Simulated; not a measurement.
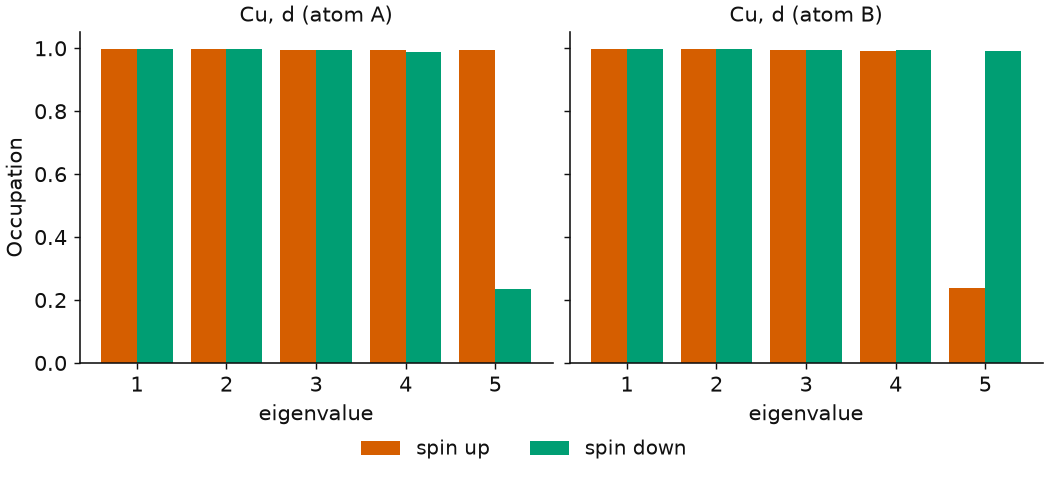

What does the plot show?

Eigenvalues of the local occupation matrix of the d shell, one panel for each unlike atom (Löwdin-orthogonalised atomic projectors). System: CuO, space group P6_3mc, 8 atoms in the cell, a structure borrowed from another compound. Level of theory: DFT with r2SCAN, PAW plane waves, U = 5.95 eV, J = 0.46 eV on Cu d, spin-polarised, 6×6×6 k mesh.

Counting eigenvalues over 0.6 as filled, Cu (atom A) has 9 filled d states (d⁹), 5 up and 4 down; the eigenvalues sum to 9.2; Cu (atom B) has 9 filled d states (d⁹), 4 up and 5 down; the eigenvalues sum to 9.2. The small eigenvalues come from mixing with neighbours' orbitals.

The structure was built from a prototype or by substitution, so it need not be a known phase. The atoms aren't at rest in this cell (largest force 1.7 eV/Å), so the relaxed material can differ. The cell is at 21 GPa in this functional.

The run behind this (8 atoms in its input) needed 4.5 min on 2 threads (processor not recorded). The program was a development build.
